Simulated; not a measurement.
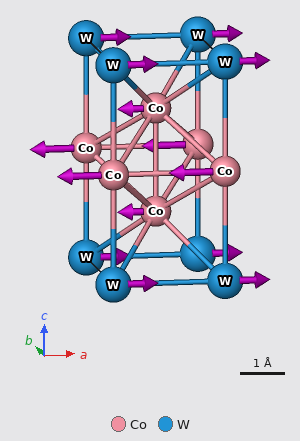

The lowest optical mode of solid Co3W (a generated structure), space group Pmmm (No. 47), at the zone centre. The purple arrows give the relative displacements of the atoms. Style: ball-and-stick. Shown: the cell of the calculation, slightly off an axis.

Theory: DFT PBE, scalar-relativistic, plane waves, PAW. (plane-wave cutoff 420 eV; k-point mesh 20 × 14 × 10; occupations gaussian; smearing width 0.2 eV; collinear spin)

The frequencies depend somewhat on the k-mesh and the smearing.

**Is the structure stable against all modes at this point?**

Yes: this softest mode has a real frequency, and so have all others here. That speaks for this wave vector alone: the rest of the zone isn't judged here. This is the B₃u mode at 108 cm⁻¹, the lowest optical level, infrared-active by symmetry. The Co (1c) and Co (2t) sublattices move against the W sublattice, along a; the kinetic energy is shared as Co 53 %, W 47 %. In this calculation the crystal has no gap, so free carriers would screen its infrared response.

Run time: the PBE phonon run behind this took 7.2 min of wall time on 4 threads of Intel Xeon 6975P-C (Granite Rapids), with a peak memory of 4.8 GiB. The command was `dft run input.yaml --threads 4 --pin off --max-ram 8192MiB --backend cpu --events-out ev --progress --plain --runs-dir out`. The host was shared, and the program was a development build.
